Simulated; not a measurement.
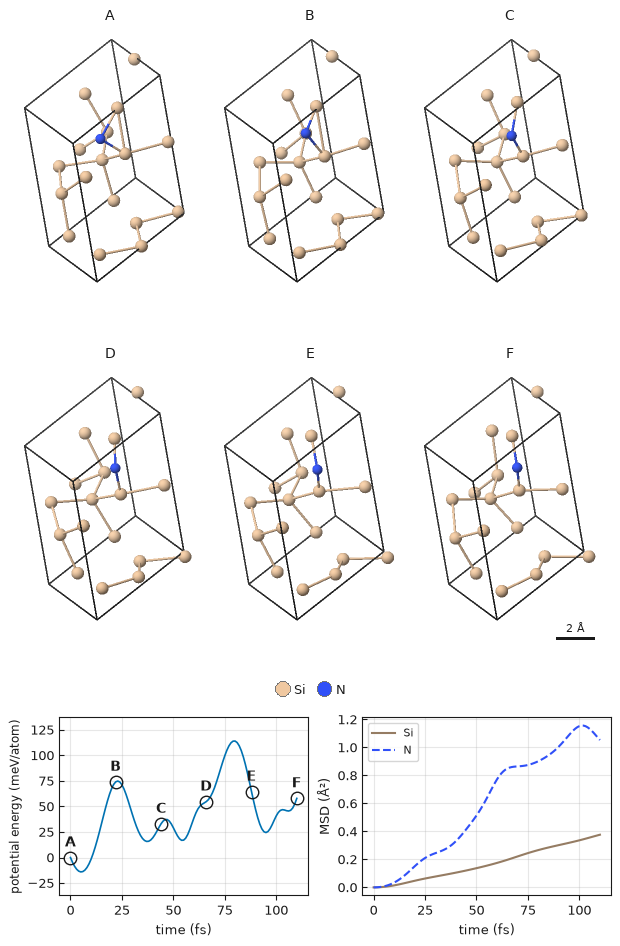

Molecular dynamics of Si with an interstitial N (17 atoms in the cell), 110 fs long. It starts from the last geometry of an earlier run, with fresh velocities. Frames (A at 0 fs, B at 22 fs, C at 44 fs, D at 66 fs, E at 88 fs, F at 110 fs) and the history of the run. The picture is a ball-and-stick view of the reduced simulation cell, seen slightly off an axis. Bonds to atoms that aren't drawn are left out. Lengths and directions refer to the drawn axes.

Method: DFT PBE-D3(BJ), scalar-relativistic, plane waves, PAW. Run with plane-wave cutoff 420 eV; k-point mesh 2 × 2 × 2; Fermi-Dirac smearing 0.05 eV; spin collinear; low-accuracy preset; constant energy (NVE); velocities drawn for 1680 K; time step 1 fs.

**What happens in this trajectory?**

In the second half of the run the atoms are, in the root-mean-square, this far from where they began (common drift taken out): N 0.97 Å, Si 0.52 Å. The run lasts only 110 fs, too short to tell vibration from diffusion. The mean temperature in the second half is 1192 K (standard deviation 234 K). The potential energy in the second half lies on average 59.4 meV per atom above the first frame.

Limits of the set-up: the k-point mesh may be coarse for a cell with partly filled bands; the program's low-accuracy preset was used; the periodic images lie only 7.7 Å apart, so the values are limited by the cell's size.

Cost: 35 min on 1 thread of Arm Neoverse V1, on a shared host, peak memory 0.72 GiB.
